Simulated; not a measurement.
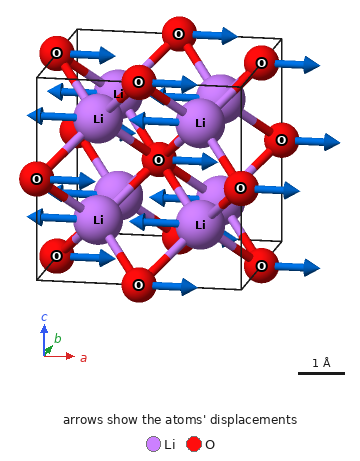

The lowest optical mode of crystalline Li2O (a generated structure), space group Fm-3m (No. 225), at the zone centre. Displacements are drawn as blue arrows; their common scale and sign are arbitrary. Style: ball-and-stick. Shown: the conventional cell (4 times the calculation's cell), slightly off an axis. Lengths and directions refer to the drawn axes.

Computed with an electronic-structure code, DFT PBE, scalar-relativistic, plane waves, PAW. Settings: plane-wave cutoff 420 eV; k-point mesh 8 × 8 × 8; occupations fixed; no spin polarisation.

Frequencies are those without the non-analytic (LO–TO) term.

Q: Is this crystal at a minimum with respect to the drawn distortion?

A: Yes: this softest mode has a real frequency, and so have all others here. That speaks for this wave vector alone: the rest of the zone isn't judged here. This is the T₁u mode (triply degenerate; one member of the set is drawn) at 422 cm⁻¹, the lowest optical level, infrared-active by symmetry. The Li sublattice moves against the O sublattice, along a; the kinetic energy is shared as Li 54 %, O 46 %. Its infrared intensity is 31 (D/Å)²/amu for the set. The value is the transverse one; the longitudinal partner lies at 692 cm⁻¹.

Timing: the PBE phonon run behind this took 84 s of wall time on one thread of Arm Neoverse V2, with a peak memory of 0.6 GiB. Launch command: `dft run input.yaml --threads 1 --pin off --max-ram 2048MiB --backend cpu --events-out ev --progress --plain --runs-dir out`. The host was shared with other jobs. The program was a development build.
